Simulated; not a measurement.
**Run report: BN, geometry relaxation (part 2 of 2)**

BN (P6₃/mmc, 4 atoms in the cell); DFT, PBE, PAW with the program's default frozen-core files, scalar-relativistic, no spin polarisation; cutoff 420 eV, 13×13×8 k-mesh, Fermi–Dirac smearing of 0.05 eV. The structure was built on a prototype by a generator; it need not be a known phase. Its volume is 0.70 times that of the source entry. It belongs to a series of runs on one base structure; here: NiAs relaxed under pressure, PAW files.

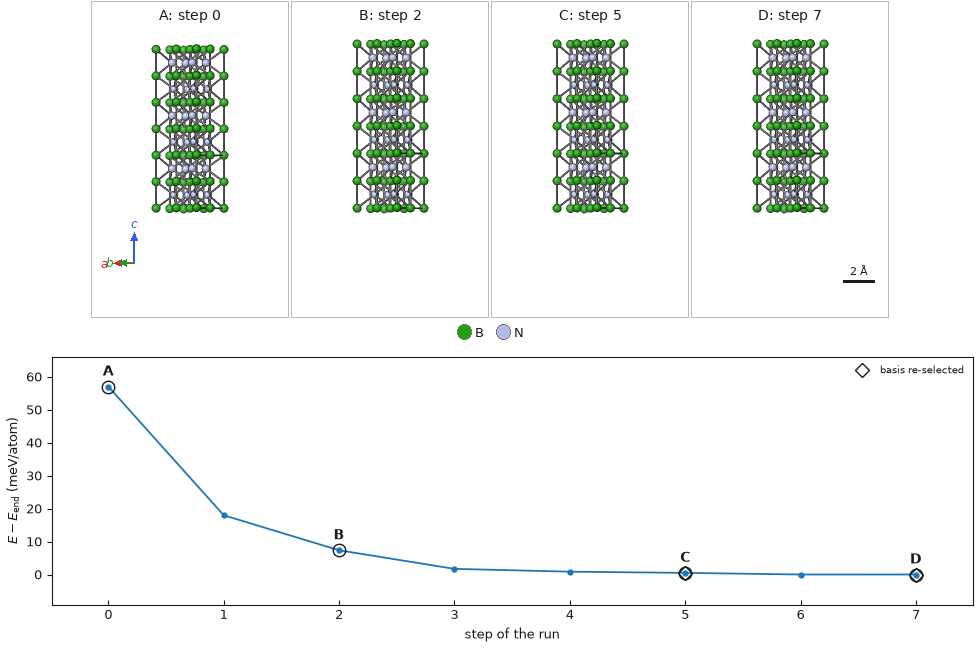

Frames of the relaxation (ball-and-stick view of the cell of the calculation, repeated 2 × 2 × 3, seen at an oblique angle) above the curves, on which the letters mark them (the first geometry is step 0 here and step 1 in the log).

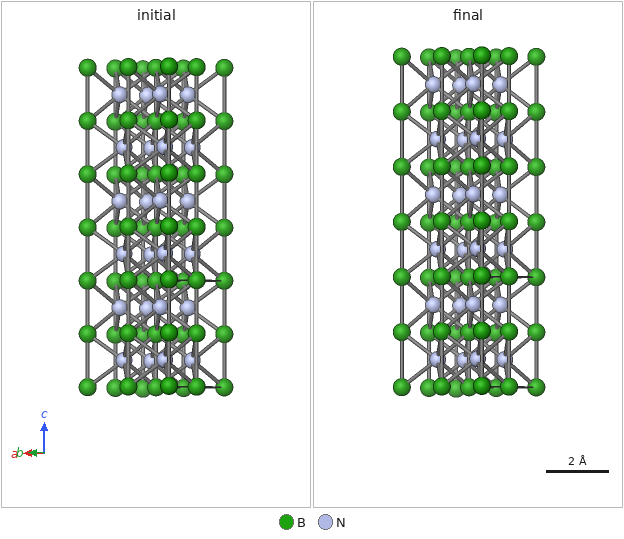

Before (left) and after (right) the relaxation, at one scale (ball-and-stick view of the cell of the calculation, repeated 2 × 2 × 3, seen at an oblique angle). The atoms keep their places relative to the cell (all moves are under 0.005 Å). Cell: a = b 2.238 → 2.204 Å (−1.5 %), c 3.469 → 3.589 Å (+3.5 %). Volume +0.3 %. Among the contacts that change: B1–B2 1.735 → 1.795 Å. Among the angles that change: B1–N3–B2 67.7° → 70.4°. The space group stays P6_3/mmc (No. 194). Over 5 geometry steps the energy falls by 57.0 meV per atom. All forces vanish by symmetry, so only the cell relaxes. The pressure goes from 276.97 to 270.01 GPa. 1 further SCF at an unchanged geometry re-selected the plane-wave basis for the new cell. The energy change given includes the shifts at the re-selections in mid-walk, which come without any move. A last SCF at the same geometry on a re-selected plane-wave basis shifts the energy by next to nothing (0.0 meV per atom). (Atoms are counted from 1 in the order of the input.)

```
basis re-selected at this cell: Δ(F+E_penalty+E_count) = -6.702e-6 eV, ΔP = -0.001 GPa vs the last step (what re-selecting the basis moved, of the pressure what is left beyond the Pulay correction that the steps carried, after the strain that the cell walked since its last selection, with what the two solves' SCF thresholds leave and, on support functions, any second-order correction that the steps lacked; it is no measure of the basis error at this ecutwfc). This SCF's stress stands 1.57e-2 GPa from its target on what of the cell is left free (relax.cell.stress_tol is 1.35e-1 GPa) and its largest allowed force component is 7.03e-16 eV/Å (relax.f_tol is 5.00e-3 eV/Å): within both
SCF converged after 3 iterations
Free energy (F): -1073.287962 eV
Harris-Foulkes:  -1073.287962 eV  (|F-HF|=5.23e-12)
Internal energy: -1073.287962 eV  (E = F + TS)
E sigma→0 (E₀):  -1073.287962 eV
Fermi energy:    23.759686 eV
--- Per-component energies (eV) ---
  E_band       = 172.288097
  E_kinetic    = 418.788322
  E_local      = -184.160889  (includes V_loc(G=0)·N_el)
  E_nonlocal   = 118.250624
  E_hartree    = 58.058035
  E_xc         = -198.518455
  E_vxc        = -248.094148  (∫ρ·V_xc dr)
  E_paw        = -416.102969  (= ΣΔE_a)
  E_vpaw       = -48.612117  (= ΣTr[D̂ρ^β])
  E_aug_tail   = 0.000206  (compensation charges beyond the density's cutoff)
  E_ewald      = -869.602836
  E_smearing   = -0.000000  (= −TS)
  E_closure    = 0.000000  (closes the sum)
  Σ components = -1073.287962   (vs F -1073.287962, Δ=0.00e0)
--- Forces (eV/Å), atoms counted from 1 ---
  atom   1  B      0.00000000    -0.00000000    -0.00000000
  atom   2  B      0.00000000     0.00000000     0.00000000
  atom   3  N     -0.00000000    -0.00000000     0.00000000
  atom   4  N      0.00000000     0.00000000    -0.00000000
  max |Σ_I F_I| component: 1.48e-16 eV/Å
--- Stress (GPa, compression-positive) ---
      270.000450      -0.000000      -0.000000
       -0.000000     270.000450      -0.000000
       -0.000000      -0.000000     270.015704
  P = ⅓ Tr σ = 270.0055 GPa (2700.055 kbar)
--- Band table (eV; the first three rows and the last of 105) ---
  k-point 0: bands = ["-5.9917", "0.7030", "5.5242", "19.9711", "19.9711", "20.8516", "20.8516", "21.2810", "31.9561", "32.5223", "32.5223", "32.7539"]
  k-point 1: bands = ["-5.8563", "-0.0093", "6.4761", "20.0284", "20.0284", "20.6004", "20.8479", "20.8479", "32.0554", "32.3103", "32.3103", "32.5609"]
  k-point 2: bands = ["-5.4516", "-1.3573", "8.5316", "18.8036", "20.1815", "20.1815", "20.8225", "20.8225", "31.8568", "31.8568", "32.1068", "32.1068"]
  k-point 104: bands = ["3.9953", "3.9953", "7.5233", "7.5233", "8.6498", "8.6498", "20.1733", "20.1733", "30.0011", "30.0011", "30.8377", "30.8377"]
--- Relaxed structure (6 steps of the walk, 6 accepted, 2 SCFs on fresh bases) ---
  F+E_penalty+E_count = -1073.28796248 eV   max|allowed force component| = 7.031e-16 eV/Å   (the final SCF, on the basis selected at the relaxed cell)
  cell:  # Å, volume = 15.0982 Å³
    - [2.203956099084353, -1.3639854555046694e-36, 0.0]
    - [-1.1019780495421765, 1.908681970632703, 0.0]
    - [0.0, 0.0, 3.589114446331875]
  atoms:
    - { symbol: B, position: [1.3720992793624233e-35, 5.304344257457959e-35, -1.0955659842099966e-37] }
    - { symbol: B, position: [9.116975820476206e-37, 2.4063610533833656e-35, 0.5] }
    - { symbol: N, position: [0.33333333333333337, 0.6666666666666669, 0.25] }
    - { symbol: N, position: [0.6666666666666666, 0.33333333333333337, 0.75] }
```

**Trajectory as extended XYZ (Å, eV, eV/Å), 8 frames, from step=1 to step=8**
```
4
Lattice="2.2382 0.0000 0.0000 -1.1191 1.9383 0.0000 0.0000 0.0000 3.4692" Properties=species:S:1:pos:R:3:forces:R:3 step=1 energy=-1073.05989 pressure_GPa=276.97
B     0.0000    0.0000    0.0000    0.0000   0.0000   0.0000
B     0.0000    0.0000    1.7346    0.0000   0.0000   0.0000
N     0.0000    1.2922    0.8673    0.0000   0.0000   0.0000
N     1.1191    0.6461    2.6019    0.0000   0.0000   0.0000
4
Lattice="2.2175 0.0000 0.0000 -1.1088 1.9204 0.0000 0.0000 0.0000 3.5389" Properties=species:S:1:pos:R:3:forces:R:3 step=2 energy=-1073.21602 pressure_GPa=273.22
B     0.0000    0.0000    0.0000    0.0000   0.0000   0.0000
B     0.0000    0.0000    1.7695    0.0000   0.0000   0.0000
N     0.0000    1.2803    0.8847    0.0000   0.0000   0.0000
N     1.1088    0.6401    2.6542    0.0000   0.0000   0.0000
4
Lattice="2.2030 0.0000 0.0000 -1.1015 1.9079 0.0000 0.0000 0.0000 3.5882" Properties=species:S:1:pos:R:3:forces:R:3 step=3 energy=-1073.25856 pressure_GPa=271.26
B     0.0000    0.0000    0.0000    0.0000   0.0000   0.0000
B     0.0000    0.0000    1.7941    0.0000   0.0000   0.0000
N     0.0000    1.2719    0.8971    0.0000   0.0000   0.0000
N     1.1015    0.6360    2.6912    0.0000   0.0000   0.0000
4
Lattice="2.2041 0.0000 0.0000 -1.1020 1.9088 0.0000 0.0000 0.0000 3.5880" Properties=species:S:1:pos:R:3:forces:R:3 step=4 energy=-1073.28110 pressure_GPa=270.17
B     0.0000    0.0000    0.0000    0.0000   0.0000   0.0000
B     0.0000    0.0000    1.7940    0.0000   0.0000   0.0000
N     0.0000    1.2725    0.8970    0.0000   0.0000   0.0000
N     1.1020    0.6363    2.6910    0.0000   0.0000   0.0000
4
Lattice="2.2042 0.0000 0.0000 -1.1021 1.9089 0.0000 0.0000 0.0000 3.5882" Properties=species:S:1:pos:R:3:forces:R:3 step=5 energy=-1073.28452 pressure_GPa=270.00
B     0.0000    0.0000    0.0000    0.0000   0.0000   0.0000
B     0.0000    0.0000    1.7941    0.0000   0.0000   0.0000
N     0.0000    1.2726    0.8970    0.0000   0.0000   0.0000
N     1.1021    0.6363    2.6911    0.0000   0.0000   0.0000
4
Lattice="2.2042 0.0000 0.0000 -1.1021 1.9089 0.0000 0.0000 0.0000 3.5882" Properties=species:S:1:pos:R:3:forces:R:3 step=6 energy=-1073.28598 pressure_GPa=270.12
B     0.0000    0.0000    0.0000    0.0000   0.0000   0.0000
B     0.0000    0.0000    1.7941    0.0000   0.0000   0.0000
N     0.0000    1.2726    0.8970    0.0000   0.0000   0.0000
N     1.1021    0.6363    2.6911    0.0000   0.0000   0.0000
4
Lattice="2.2040 0.0000 0.0000 -1.1020 1.9087 0.0000 0.0000 0.0000 3.5891" Properties=species:S:1:pos:R:3:forces:R:3 step=7 energy=-1073.28796 pressure_GPa=270.01
B     0.0000    0.0000    0.0000    0.0000   0.0000   0.0000
B     0.0000    0.0000    1.7946    0.0000   0.0000   0.0000
N     0.0000    1.2725    0.8973    0.0000   0.0000   0.0000
N     1.1020    0.6362    2.6918    0.0000   0.0000   0.0000
4
Lattice="2.2040 0.0000 0.0000 -1.1020 1.9087 0.0000 0.0000 0.0000 3.5891" Properties=species:S:1:pos:R:3:forces:R:3 step=8 energy=-1073.28796 pressure_GPa=270.01
B     0.0000    0.0000    0.0000    0.0000   0.0000   0.0000
B     0.0000    0.0000    1.7946    0.0000   0.0000   0.0000
N     0.0000    1.2725    0.8973    0.0000   0.0000   0.0000
N     1.1020    0.6362    2.6918    0.0000   0.0000   0.0000
```

This output came from the following input.

**Input file**
```yaml
crystal:
  lattice:
    - [2.2382097752, 0.0, 0.0]
    - [-1.1191048876, 1.9383465243, 0.0]
    - [0.0, 0.0, 3.4692251516]
  atoms:
    - { symbol: B, position: [0.0, 0.0, 0.0] }
    - { symbol: B, position: [0.0, 0.0, 0.5] }
    - { symbol: "N", position: [0.3333333333, 0.6666666667, 0.25] }
    - { symbol: "N", position: [0.6666666667, 0.3333333333, 0.75] }
kpoints:
  mp_grid: { grid: [13, 13, 8] }
scf:
  occupations: { method: fermi_dirac, width: 0.05 }
hamiltonian:
  xc: pbe
  pseudopotentials: { kind: paw }
output:
  forces: true
  stress: true
  eigenvalues: true
relax:
  f_tol: 0.005
  max_steps: 40
  cell: { p_target: 270.0, stress_tol: 0.135 }
```

Launch command:
```bash
dft run input.yaml --threads 1 --pin off --max-ram 3584MiB --backend cpu --events-out ev --progress --plain --runs-dir out
```

**Results in brief**

```csv
quantity,value
outcome,converged
space group (tolerance 0.01 Å),P6₃/mmc (194)
electrons treated,16
free energy,−1073.2880 eV
Fermi energy,23.760 eV
gap on the k-point mesh,3.79 eV
pressure,270.01 GPa
final volume,15.10 Å³
largest force (length of the vector) at the end,under 0.001 eV/Å
final cell,"a = 2.204 Å, b = 2.204 Å, c = 3.589 Å, α = 90.00°, β = 90.00°, γ = 120.00°"
hardware,"1 thread of Intel Xeon (Granite Rapids), 32 GiB of memory available, shared host"
wall time,8.4 s
peak memory,0.36 GiB
```

The cell was relaxed to the target pressure of the input; what is minimised is then the enthalpy E + pV.
